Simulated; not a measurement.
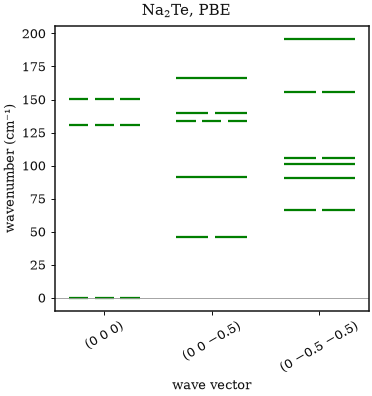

Calculation: harmonic phonon frequencies at the irreducible points of a q mesh with atoms at rest in the given cell, q in fractions of the reciprocal cell vectors, no long-range term at q = 0, imaginary frequencies are negative, the first points where there are many; plane waves with PAW datasets. Level: PBE, no spin polarisation.

- wave cutoff: 420 eV
- k mesh: 6×6×6
- occupations: fixed
- pressure: 0 GPa
- phonon method: linear response
- q mesh: 2×2×2

The given structure:
```xyz
3
Lattice="0.0000 3.6659 3.6659 3.6659 0.0000 3.6659 3.6659 3.6659 0.0000" Properties=species:S:1:pos:R:3 pbc="T T T"
Na    5.4988    5.4988    5.4988
Na    1.8329    1.8329    1.8329
Te    0.0000    0.0000    0.0000
```

Caption: Phonon frequencies at several wave vectors (in fractions of the reciprocal vectors of the given cell) for Na₂Te, space group Fm-3m (No. 225) (cell built by us, not taken from a database). Imaginary frequencies are drawn as negative.

No frequency is imaginary, so the structure is stable to these displacements at the wave vectors computed. The highest mode among the wave vectors computed lies at 195.8 cm⁻¹, at (0 −0.5 −0.5) (at the zone centre itself the field of polar modes is left out).

Caveats: response not fully shown to be converged on the k mesh.

The PBE phonon run behind this took 2.2 min on one thread of Intel Xeon at 2.7 GHz, with a peak memory of 0.75 GiB. Command: `dft run input.yaml --threads 1 --pin off --max-ram 2560MiB --backend cpu --events-out ev --progress --plain --runs-dir out`. The host was shared, so the time is rough. The program was a development build.
